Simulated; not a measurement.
```cif
data_structure
_symmetry_space_group_name_H-M 'P 1'
_symmetry_Int_Tables_number 1
_cell_length_a 3.9772
_cell_length_b 3.9772
_cell_length_c 3.9603
_cell_angle_alpha 90.000
_cell_angle_beta 90.000
_cell_angle_gamma 90.000
_cell_volume 62.65
loop_
_atom_site_label
_atom_site_type_symbol
_atom_site_fract_x
_atom_site_fract_y
_atom_site_fract_z
_atom_site_occupancy
Al1 Al 0.00000 0.00000 0.00000 1
As1 As 0.50000 0.00000 0.43418 1
As2 As 0.00000 0.50000 0.56582 1
```

Space group P-4m2; a structure generated by program, which may or may not match a known phase; computed without spin polarisation.

Level of theory: DFT PBE, scalar-relativistic, plane waves, PAW.

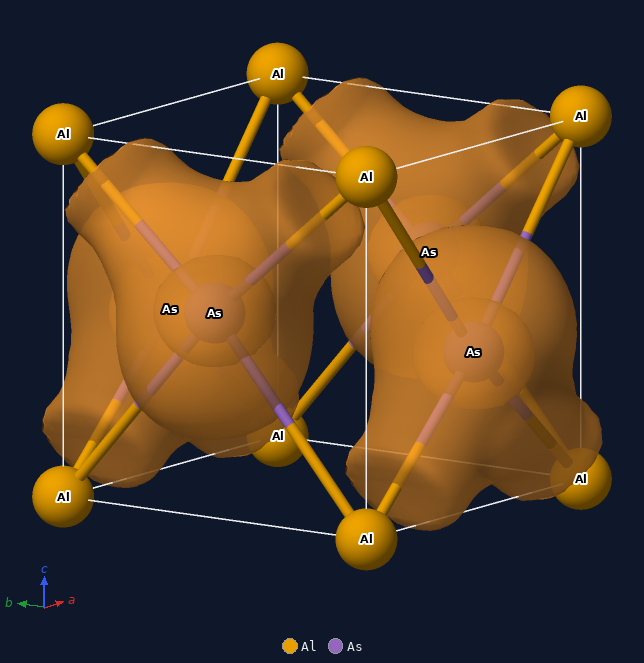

AlAs$_{2}$. Isosurface of the electron localisation function at 0.55 (orange), seen at an oblique angle. Core shells and regions of very low density are left out. Sticks mark near contacts.

### Identify the bonds, lone pairs and shells in this picture.

The ELF exceeds this value in two regions on As in which the atom's valence shell and bonds are merged, counted in one cell of 3 atoms. Any copies at cell faces, edges or corners count once.

Values along some short contacts:
Al–As (2.63 Å): the ELF peaks at about 0.80 between the atoms. Al–As (3.00 Å): the ELF is about 0.40 at the midpoint.

The PBE cell relaxation behind this (3 atoms in its input) took 2.8 min on one thread of Arm Neoverse V1, with a peak memory of 0.54 GiB. The command was `dft run input.yaml --threads 1 --pin off --max-ram 2048MiB --backend cpu --events-out ev --progress --plain --runs-dir out`. The host was shared, so the time is rough. The program was a development build.
